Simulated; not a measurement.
**Density-of-states calculation of H**

- system: H (disordered cell, 10 atoms in the cell)
- method: DFT PBE, scalar-relativistic, plane waves, PAW, no spin polarisation

It belongs to a series of runs on one base structure; here: atoms packed at random at 1.16 times the crystal's volume, relaxed. Figures and captions count atoms from 1; the log counts them from 0 in places.

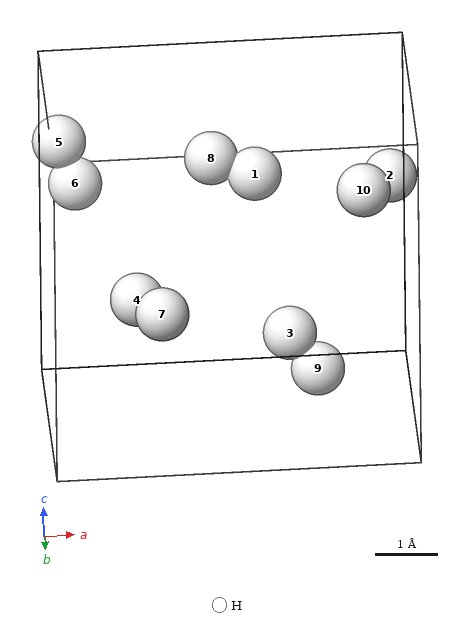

Figure 1. The structure as given in the input (spheres-only view of the cell of the calculation, seen at an oblique angle; atoms are numbered from 1 in the order of the input).

### Results in brief

```csv
quantity,value
outcome,converged
electrons treated,10
free energy,−158.7906 eV
Fermi energy,−4.307 eV
gap on the k-point mesh,9.13 eV
pressure,0.04 GPa
largest force (length of the vector),0.026 eV/Å
hardware,"2 threads of AMD EPYC (Zen 5), 16 GiB of memory available, shared host"
wall time,1.6 s (CPU time 3 s)
peak memory,0.41 GiB
```

Warnings of the run: the exchange-correlation potential is rough where the density is thin.

### The input
```yaml
crystal:
  lattice:
    - [5.964597, -0.228955, -0.031604]
    - [-0.244169, 5.438513, 0.195368]
    - [-0.022067, 0.182552, 5.638317]
  atoms:
    - { symbol: H, position: [0.566321482, 0.6207512766, 0.8004930484] }
    - { symbol: H, position: [0.9479832841, 0.3667609395, 0.6825712874] }
    - { symbol: H, position: [0.6497906772, 0.8405768754, 0.3727754928] }
    - { symbol: H, position: [0.2525824742, 0.2938598484, 0.3080376637] }
    - { symbol: H, position: [0.0244762486, 0.7703170051, 0.9858142003] }
    - { symbol: H, position: [0.0639691914, 0.8571543086, 0.882876985] }
    - { symbol: H, position: [0.324135863, 0.2235999891, 0.2327237804] }
    - { symbol: H, position: [0.4487352811, 0.5889624273, 0.8453206914] }
    - { symbol: H, position: [0.7225199683, 0.9192082064, 0.2844508506] }
    - { symbol: H, position: [0.8787465129, 0.2782871724, 0.6094831948] }
basis:
  ecutwfc: 420
kpoints:
  mp_grid: { grid: [3, 4, 4] }
hamiltonian:
  xc: pbe
scf:
  occupations: { method: gaussian, width: 0.02 }
  n_extra_bands: 8
output:
  forces: true
  stress: true
  eigenvalues: true
  populations: true
  dos:
    method: { smearing: { sigma: 0.1, scheme: gaussian } }
    projected: true
    de: 0.02
  write_density: true
  write_potential: true
  elf: true
  volumetric_format: npy
```

Run as:
```bash
dft run input.yaml --threads 2 --pin off --max-ram 4096MiB --backend cpu --events-out ev --progress --plain --runs-dir out
```

### The program's output
```
scf.n_extra_bands = 8 over 5 filled bands (N_el = 10.0): the run solves 13 bands
Engine: dft, x86_64-unknown-linux-gnu
Pseudopotentials: kind: paw
Pseudopotential: H, paw, valence charge 1, recommended cutoff 420 eV (normal), H.paw
Functional definition: PBE
  parameter kappa = 0.804
  parameter beta = 0.06672455060314922
  exchange = pbe_x(kappa = kappa, mu = beta*pi^2/3)
  correlation = pbe_c(beta = beta)
Crystal: 10 atoms, lattice volume = 182.369 Å³
Basis set: ecut = 420 eV, 3563 PW (Γ), exchange–correlation on 80×80×80 points (8 copies of the dense FFT grid, shifted against one another)
Bands: 13, of which v1, the nominal top of the filled ones, is band 5 counted from 1 (4 counted from 0)
Symmetry: 1 space group operations
Space group: P1 (ITA 1), of the structure as read, at distance tolerance 5.7e-5 Å
k-points: 26 of 48 (time reversal used)
Non-local potential: H, projectors of the file, l = 0: 2, l = 1: 1
PAW form: soft (Blöchl's): semilocal exchange-correlation on the pseudo side does not see the compensation charge
PAW one-centre angular grid: H, 110 points (default); XC on 64 Gauss nodes
Initial density: superposition of atomic densities (neutral atoms: chi_scale 0, normalization atom), corrected by the library's trained network
Initial wavefunctions: pseudopotential atomic-orbital guess
Functional: x = pbe(κ = 0.804, μ = 0.2195149727645171), c = pbe(β = 0.06672455060314922)
SCF iter   1: F=—  HF=-158.790208 eV  |F-HF|=—  |Δ(HF+E_count)|=         —  Δρ=7.18e-4  dr2=1.21e-3  ethr=1.77e-3  ⟨swp⟩=6.2  Hψ=2184  notcnv=0
preconditioner: auto → Resta (q_TF=auto, 1.682 Å⁻¹)  ε∞=1.6  [insulator: Δε(μ)=9.119 eV  Ē_g=11.654 eV  σ=0.020 eV  W_gap=1.00  n_scr=18 (ndim 8)  ℏωp=8.7 eV  f_vac=0.242  D(μ)=0.00/eV (n_scr^D=0)  ε∞_Penn≈1.6]
SCF iter   2: F=—  HF=-158.790432 eV  |F-HF|=—  |Δ(HF+E_count)|=   2.24e-4  Δρ=2.62e-4  dr2=2.07e-4  ethr=1.21e-5  ⟨swp⟩=2.5  Hψ=826  notcnv=0  defer=57
SCF iter   3: F=—  HF=-158.790624 eV  |F-HF|=—  |Δ(HF+E_count)|=   1.92e-4  Δρ=6.25e-5  dr2=7.42e-6  ethr=2.07e-6  ⟨swp⟩=2.0  Hψ=562  notcnv=0  defer=57
SCF iter   4: F=—  HF=-158.790628 eV  |F-HF|=—  |Δ(HF+E_count)|=   4.40e-6  Δρ=8.11e-6  dr2=9.42e-8  ethr=7.42e-8  ⟨swp⟩=2.4  Hψ=448  notcnv=0  defer=57
iter 5 did not close the SCF: its close was put off for the readings that it lacked (scf_convergence_deferred on its scf_iter line)
SCF iter   5: F=-158.790628 eV  HF=-158.790628 eV  |F-HF|=1.64e-9  |Δ(HF+E_count)|=   1.72e-8  Δρ=9.81e-7  dr2=1.78e-9  ethr=9.42e-10  ⟨swp⟩=2.0  Hψ=411  notcnv=0  defer=57
SCF iter   6: F=-158.790628 eV  HF=-158.790628 eV  |F-HF|=2.48e-11  |Δ(HF+E_count)|=   1.83e-9  Δρ=1.57e-7  dr2=3.28e-11  ethr=1.78e-11  ⟨swp⟩=8.0  Hψ=1773  notcnv=0
SCF 1 converged in 6 iterations: F = -158.790628 eV  dr2 = 3.28e-11
  greatest PAW one-centre occupation: 0.371 electrons in one spin orbital (limit 2), on the H atom at site 3 (counted from 0), in its partial waves of l = 0
```

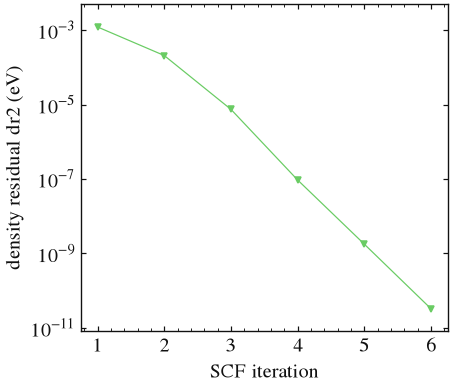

Figure 2. Convergence of the self-consistent field: density residual dr2 against the SCF iteration. The residual falls at every step.

```
WARN: The input density's exchange-correlation potential varies sharply where the density is thin. Do not read a vacuum level from v_tot or v_xc, or from such a field of the output density. On a cell that repeats whose density bears no net charge and no dipole along the vacuum's axis use v_es (v_loc + v_h of the components); under efield.dipole_correction with no amplitude use v_es + v_field, which holds any external_charges[].barrier, or the levels of the report's work_function block, which leave it out; under a non-zero efield.amplitude the vacuum is tilted and has no level; on a cell that repeats and bears such a dipole with no correction it is tilted too, and efield.dipole_correction with no amplitude gives each side of its ramp a level where efield: is served; in a cell that repeats whose density bears a net charge (total_charge, or a fill off its count) it is curved and has none; of a slab under crystal.periodic whose density bears no net charge use v_es, which has a level on each side, short of where the two are joined; of another it falls or rises all the way out and has none; of a slab beside external_charges read slab_vacuum_level instead, which it has where they leave it neutral. The grid or the basis barely resolves most such structure, and the values can differ between equally converged runs; as a rule a tighter scf.convergence.dr2_threshold does not remove it. Where the density itself ripples (under the LDA too) a higher basis.ecutwfc lessens it. The files hold the spikes' plane waves up to the density's cutoff. Files: v_tot and the like, and their columns of v_z.tsv (output.write_potential); v_xc and the like, and their columns of v_comp_z.tsv (output.write_potential_components); where files of the output density stand in their place, no point of their own thin density is over the threshold below, and this is of outcome.potential() and, of a run that writes arrays (npy), the arrays of these names. Measured: with its Gaussian average of σ = 0.25 Å subtracted twice, the exchange-correlation potential is over 0.1 eV at 1859 of the grid points where the equally averaged density (valence and model cores) is under 1e-3 e/Å³, and 1.81 eV at the most among them, at an averaged density of 4.0e-4 e/Å³. See output.write_potential in the manual, Limitations
SCF converged after 6 iterations
Free energy (F): -158.790628 eV
Harris-Foulkes:  -158.790628 eV  (|F-HF|=2.48e-11)
Internal energy: -158.790628 eV  (E = F + TS)
E sigma→0 (E₀):  -158.790628 eV
Fermi energy:    -4.306680 eV
--- Per-component energies (eV) ---
  E_band       = -93.530939
  E_kinetic    = 133.964802
  E_local      = -260.661613  (includes V_loc(G=0)·N_el)
  E_nonlocal   = 16.887845
  E_hartree    = 68.065322
  E_xc         = -87.805951
  E_vxc        = -112.787254  (∫ρ·V_xc dr)
  E_paw        = -5.699883  (= ΣΔE_a)
  E_vpaw       = -7.052676  (= ΣTr[D̂ρ^β])
  E_aug_tail   = -0.012708  (compensation charges beyond the density's cutoff)
  E_ewald      = -23.528443
  E_smearing   = -0.000000  (= −TS)
  E_closure    = -0.000000  (closes the sum)
  Σ components = -158.790628   (vs F -158.790628, Δ=0.00e0)
--- Forces (eV/Å), atoms counted from 1 ---
  atom   1  H     -0.02120505    -0.01250847     0.00598431
  atom   2  H      0.00079559    -0.00039262    -0.00295186
  atom   3  H      0.01273565     0.01626132    -0.01599411
  atom   4  H     -0.01027513     0.00985330     0.01109702
  atom   5  H      0.00042953    -0.00212049     0.00185700
  atom   6  H      0.00019961     0.00136153    -0.00146758
  atom   7  H      0.01056871    -0.00859292    -0.01084767
  atom   8  H      0.01985425     0.01119445    -0.00599341
  atom   9  H     -0.01293866    -0.01532210     0.01582156
  atom  10  H     -0.00017048     0.00026619     0.00249592
  max |Σ_I F_I| component: 5.99e-6 eV/Å
--- Stress (GPa, compression-positive) ---
        0.055523      -0.036373      -0.036308
       -0.036373       0.025116       0.025133
       -0.036308       0.025133       0.048625
  P = ⅓ Tr σ = 0.0431 GPa (0.431 kbar)
--- Band table (eV; the first three rows and the last of 26) ---
  k-point 0: bands = ["-10.1783", "-9.2203", "-9.1937", "-9.0987", "-9.0506", "1.2532", "1.3884", "1.5266", "2.1552", "2.2705", "2.9546", "3.8599", "4.4849"]
  k-point 1: bands = ["-10.0735", "-9.4342", "-9.2001", "-9.0659", "-8.9736", "0.9320", "1.2848", "1.6058", "2.0837", "2.4364", "2.9356", "3.7683", "3.8424"]
  k-point 2: bands = ["-9.8596", "-9.7052", "-9.2204", "-9.0065", "-8.9615", "0.8128", "1.1789", "1.4406", "2.0200", "2.5645", "2.9046", "3.6649", "4.1595"]
  k-point 25: bands = ["-9.8086", "-9.4926", "-9.4276", "-9.1362", "-8.9022", "0.8001", "0.9222", "1.0065", "2.1199", "2.5094", "3.0228", "3.6115", "4.1647"]
--- Löwdin populations: 10 sites ---
  site symbol       q [e]
     0      H      0.9724
     1      H      0.9721
     2      H      0.9682
     3      H      0.9699
     4      H      0.9730
     5      H      0.9667
     6      H      0.9673
     7      H      0.9677
     8      H      0.9709
     9      H      0.9674
  spilling = 0.030422 (of n_electrons = 10.000000)
```

### File populations.tsv
```
# site	symbol	l	j	q
# orbitals = lowdin
# n_electrons = 10.000000
# spilling = 0.030422
0	H	0_1S	-	0.972406
1	H	0_1S	-	0.972138
2	H	0_1S	-	0.968237
3	H	0_1S	-	0.969902
4	H	0_1S	-	0.973023
5	H	0_1S	-	0.966732
6	H	0_1S	-	0.967263
7	H	0_1S	-	0.967749
8	H	0_1S	-	0.970912
9	H	0_1S	-	0.967422
```

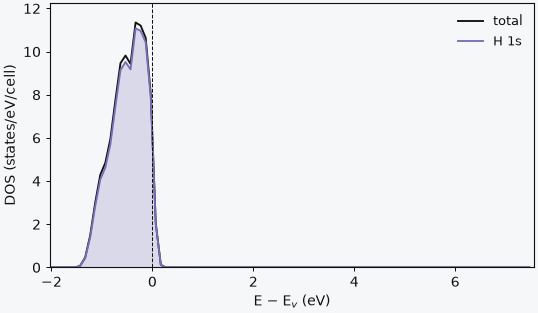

Figure 3. Density of states (projected on Löwdin-orthogonalised atomic shells), with energies from the valence-band top. There is a gap of 9.13 eV on the k-point mesh.

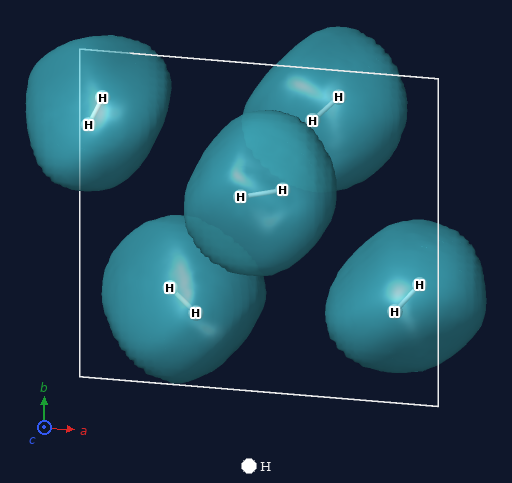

Figure 4. Isosurface of the ELF at 0.8 (cyan), seen along the c axis. Core shells and regions of very low density are left out. Sticks mark near contacts. The outline is the calculation cell. Along the contacts the grid gives the following. H–H (0.75 Å): the ELF peaks at about 1 between the atoms (a covalent bond by its length). In a PAW calculation such maps are meaningful between the atoms, not at the nuclei.

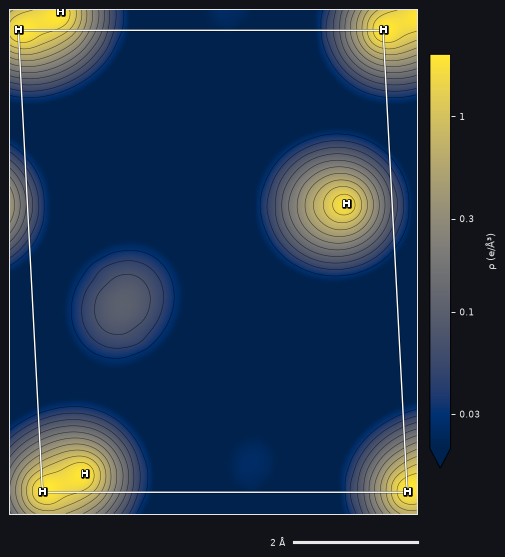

Figure 5. Valence charge density (pseudo) on the (011) plane of the calculation cell. The plane passes through H nuclei. H–H (0.75 Å): the density is about 1.8 e/Å³ at the midpoint. The density dies away to nearly zero in the voids.
